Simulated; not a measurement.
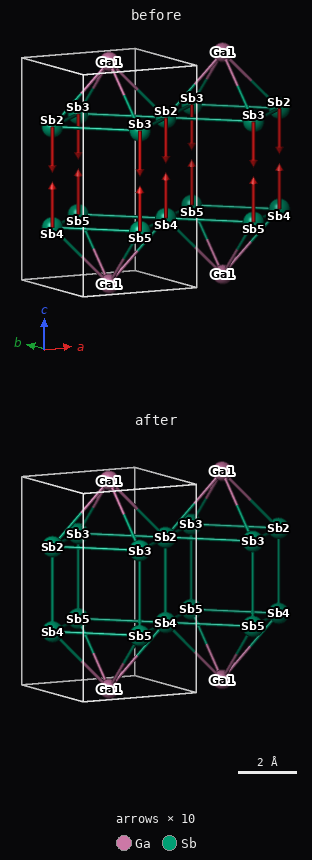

The structure of crystalline GaSb$_{4}$ (a generated structure, set up in P4/mmm) (coarse preliminary run) before (top) and after (bottom) a relaxation, at one scale. The red arrows give the displacements (the part carried along by the change of the cell is left out), magnified 10 times.

Style: ball-and-stick. Shown: the cell of the calculation, repeated 2 × 1 × 1 with one cell outlined, from a free direction.

The calculation used DFT PBE, scalar-relativistic, plane waves, PAW.

The input:
```yaml
crystal:
  lattice:
    - [4.50535294, 0.0, 0.0]
    - [0.0, 4.50535294, 0.0]
    - [0.0, 0.0, 7.83111057]
  atoms:
    - { symbol: Ga, position: [0.5, 0.5, 0.0] }
    - { symbol: Sb, position: [0.0, 0.5, 0.72681939] }
    - { symbol: Sb, position: [0.5, 0.0, 0.72681939] }
    - { symbol: Sb, position: [0.0, 0.5, 0.27318061] }
    - { symbol: Sb, position: [0.5, 0.0, 0.27318061] }
basis:
  ecutwfc: 420
kpoints:
  mp_grid: { grid: [4, 4, 2] }
hamiltonian:
  xc: pbe
scf:
  occupations: { method: gaussian, width: 0.1 }
  lower_state_search: "off"
output:
  forces: true
  stress: true
  eigenvalues: true
relax:
  adjacent_minimum: "off"
  f_tol: 0.04
  max_steps: 70
  cell: { stress_tol: 0.4 }
```

Launched with:
```bash
dft run input.yaml --threads 1 --pin off --max-ram 2560MiB --backend cpu --events-out ev --progress --plain --runs-dir out
```

Question: Describe what moved and what it gained.

Answer: The largest moves relative to the cell, 0.16 Å, are those of Sb2, Sb3, Sb4 and Sb5. Sb2 goes along −c. Ga stays in place. The volume changes by −7.0 %, with a = b 4.505 → 4.486 Å (−0.4 %), c 7.831 → 7.344 Å (−6.2 %). Near-neighbour distances that change, for instance: Sb2–Sb4 3.552 → 3.003 Å, Ga1–Sb2 3.107 → 3.121 Å, Sb2–Sb3 3.186 → 3.172 Å. The space group stays P4/mmm (No. 123). The energy falls by 104 meV per atom in 4 accepted moves (6 points after the start). Largest force component: 0.22 eV/Å at the start, 0.014 eV/Å at the end. The pressure goes from −3.30 to 0.05 GPa. The line search rejected the trial step at point 2 of the run, counted from 0. At 1 point the geometry stayed and the basis and grid were re-selected for the new cell (energy shift of 0.4 meV per atom at most each time). The run took 84 s on 1 thread of Intel(R) Xeon(R) Processor @ 2.50GHz (Skylake/Cascade Lake), on a shared host, peak memory 0.46 GiB.

Limits of the set-up: the k-point mesh may be coarse for a cell with partly filled bands.
